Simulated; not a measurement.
Consider Co.

```xyz
1
Lattice="2.4566 0.0000 0.0000 0.0000 2.4566 0.0000 0.0000 0.0000 2.4566" Properties=species:S:1:pos:R:3 pbc="T T T"
Co    0.0000    0.0000    0.0000
```

Space group Pm-3m; set up as Co, simple cubic; a generated structure, not necessarily the stable one; changed on purpose from its base cell (volume × 1.12); computed pressure about −12 GPa in this cell; spin-polarised.

Level of theory: DFT, RPBE, plane waves (420 eV) with PAW, scalar-relativistic.

Predict the valence pseudo-density, electron localisation function and spin density between the atoms.

Answer. Co–Co (2.46 Å): ρ at the midpoint is about 0.33 e/Å³; the ELF is about 0.25 at the midpoint (no shared electron pair shows on this line).
The largest spin moments sit on Co: +2.0 μB in one cell of 1 atoms: parallel main moments, as they must be, since the calculation's own cell holds one magnetic site. The cell of the calculation (1 atoms) carries 2.0 μB of net spin moment.

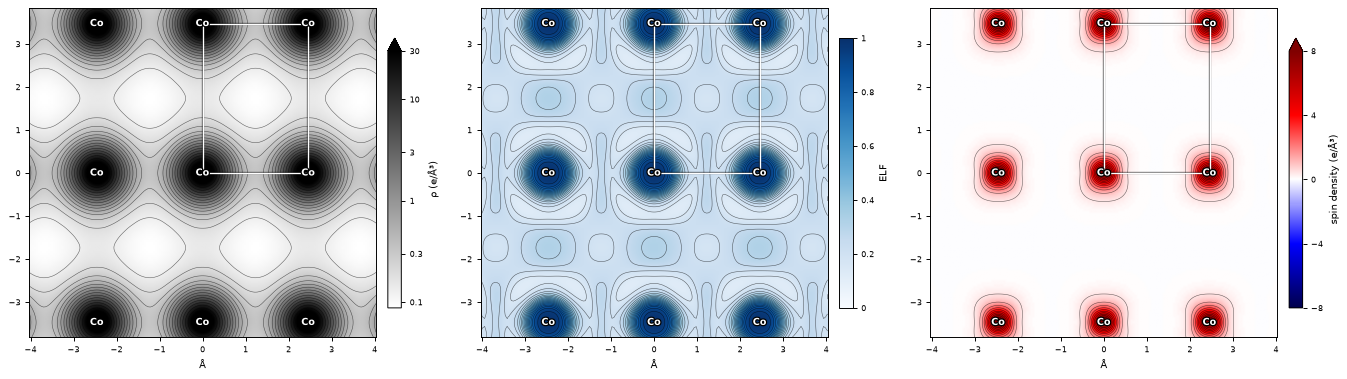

Computed valence pseudo-density, electron localisation function and spin density on the (011) plane of the conventional cell, in this order. 

Core electrons are frozen (PAW), and the valence fields are smoothed inside the atomic spheres.

Cost: the RPBE equation of state behind this took 2.8 s on 2 threads (processor not recorded). The program was a development build.
